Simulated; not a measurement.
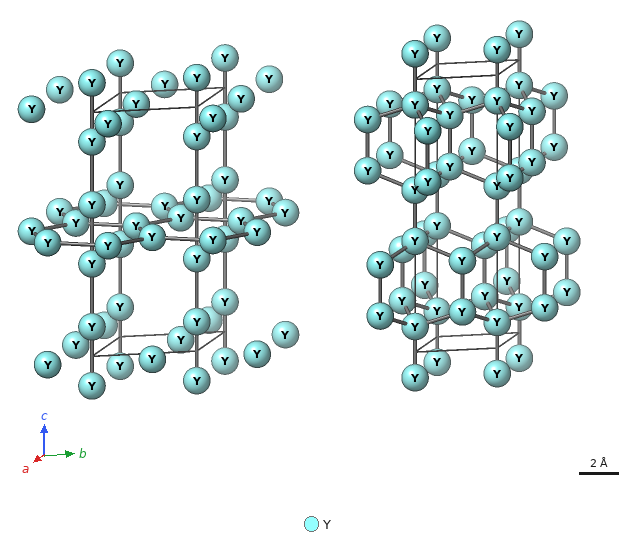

Two geometries of solid Y (built on the C_194 type) (coarse preliminary run), drawn at one scale. One is the start of a relaxation, the other its converged end. The picture is a ball-and-stick view of the cell of the calculation, seen slightly off an axis.

The calculation used an electronic-structure code, DFT PBE, scalar-relativistic, plane waves, PAW. (plane-wave cutoff 420 eV; k-point mesh 6 × 6 × 2; occupations gaussian; smearing width 0.1 eV; no spin polarisation; cell and atoms relaxed; force threshold 0.04 eV/Å; at most 70 steps)

### Which geometry has the lower energy?

The left one is the relaxed one. Case: C type (P6_3/mmc, No. 194). After 17 accepted moves (19 points after the start) the energy has fallen by 1414 meV per atom. The largest force component goes from 0.23 to 0.025 eV/Å. The pressure goes from 6.27 to −0.14 GPa. The SCF was repeated twice at an unchanged geometry on a basis and grid sized afresh for the cell, which shifted the energy by 12.3 meV per atom at most. The largest moves relative to the cell, 2.01 Å, are those of Y atoms. The drawn cell changes as follows: a = b 4.396 → 5.606 Å (+27.5 %), c 14.356 → 12.839 Å (−10.6 %); the volume changes by +45.5 %. Among the contacts that change: Y–Y 2.692 → 6.421 Å, Y–Y 5.154 → 3.237 Å, Y–Y 4.486 → 3.313 Å, Y–Y 2.692 → 3.590 Å. New near contacts form: Y–Y (4.49 → 3.31 Å), Y–Y (5.15 → 3.24 Å). Near contacts open: Y–Y (2.69 → 3.59 Å), Y–Y (2.69 → 6.42 Å). The space group (tolerance 0.01 Å) goes from P6_3/mmc (No. 194) to P6/mmm (No. 191). The run took of the order of 5 core-minutes on a shared host.
